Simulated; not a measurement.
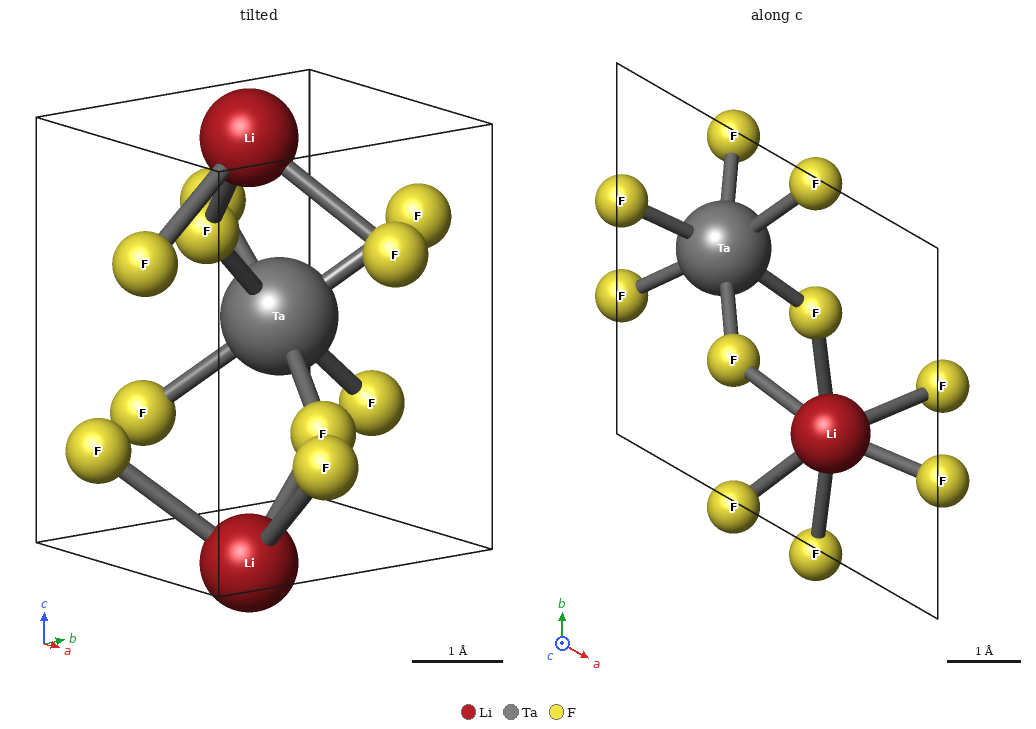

This ball-and-stick model is shown slightly off an axis and along the c axis. The conventional unit cell is drawn as a box. Cell: a = 5.13 Å, b = 5.13 Å, c = 4.80 Å, α = 90.00°, β = 90.00°, γ = 120.00°.

The model was built from a structure type filled with these elements by a generator (whether the compound takes this form wasn't checked). Earlier steps of the study may have refined or changed the cell and positions. It went into a calculation with the program.

**What is this?**

Formula: LiTaF$_{6}$. Symmetry: P312 (No. 149), primitive hexagonal lattice. Counting shared atoms by their share gives 1 Li, 1 Ta, 6 F, or 8 atoms. The coordination shell of Li holds six F in a distorted octahedral arrangement at about 2.1 Å. Each Ta atom is coordinated by six F in a distorted octahedral arrangement at about 1.9 Å. F is coordinated by one Li and one Ta in a bent arrangement (about 2.1 Å to Li, 1.9 Å to Ta). With all bonds counted the structure is a three-dimensional framework. Leaving out the bonds to Li, what remains is separate TaF6 groups.

Method: DFT PBE, scalar-relativistic, plane waves, PAW; wavefunction cutoff 420 eV, a 6×6×6 k-point grid, Gaussian smearing of 0.02 eV, no spin polarisation.

**Is it conducting or gapped at this level?**

An insulator at this level, with a gap of 6.34 eV, indirect.

**How are the electrons shared out in a Bader analysis?**

Li +0.93 e; Ta +3.19 e; F -0.69 e.

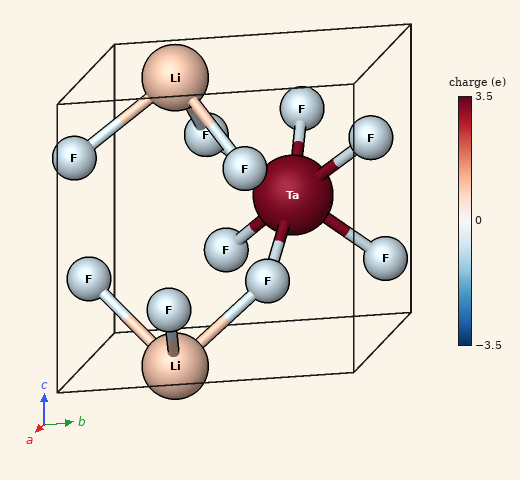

The atoms coloured by those charges. The run's cell of 8 atoms is drawn.

**Do the forces and the stress vanish for this geometry?**

Yes. All forces vanish to within 0.01 eV/Å. The pressure is 0.0 GPa, close to zero.

Run time: the PBE single point behind this (8 atoms in its input) needed 4.8 min of wall time on one thread of Arm Neoverse N1, with a peak memory of 0.63 GiB. The command was `dft run input.yaml --threads 1 --pin off --max-ram 2560MiB --backend cpu --events-out ev --progress --plain --runs-dir out`. The host was shared, and the program was a development build.
